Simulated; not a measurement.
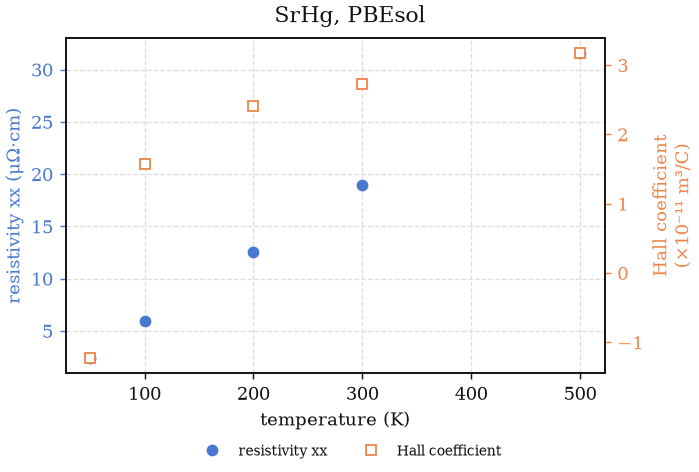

The figure shows the resistivity xx and Hall coefficient against temperature for SrHg, space group Pm-3m (No. 221) (cell built by us, not taken from a database).

Starting cell:
```xyz
2
Lattice="3.9139 0.0000 0.0000 0.0000 3.9139 0.0000 0.0000 0.0000 3.9139" Properties=species:S:1:pos:R:3 pbc="T T T"
Sr    0.0000    0.0000    0.0000
Hg    1.9569    1.9569    1.9569
```

How it was computed, with an electronic-structure code: plane-wave density functional theory, PAW datasets, Methfessel-Paxton smearing 0.2 eV: resistivity and Hall coefficient from the Boltzmann equation with scattering by harmonic phonons alone, displaced supercell. Level: PBEsol, no spin polarisation.

| setting | value |
| --- | --- |
| PAW set | soft_2 |
| wave cutoff | 420 eV |
| k mesh | 10×10×10 |
| supercell | (2, 2, 2) |
| fine mesh | 20×20×20 |

The resistivity zz equals the resistivity xx.

Question: Read off the course of the resistivity xx.

Answer: It rises from 2.4 μΩ·cm at temperature 50 K to 31.6 μΩ·cm at 500 K.

Question: Read off the course of the Hall coefficient.

Answer: It rises from −1.23 ×10⁻¹¹ m³/C at temperature 50 K to 3.17 ×10⁻¹¹ m³/C at 500 K.

Note: no spin-orbit coupling, which matters for these elements; not converged in the fine mesh; small supercell, couplings not converged in it.

Run time: the PBEsol phonon run behind this took 51 s on 8 threads of AMD EPYC 7R43 (Zen 3), with a peak memory of 3.3 GiB. The command was `dft run input.yaml --threads 8 --pin off --max-ram 15360MiB --backend cpu --events-out ev --progress --plain --runs-dir out`. The host was shared, and the program was a development build.
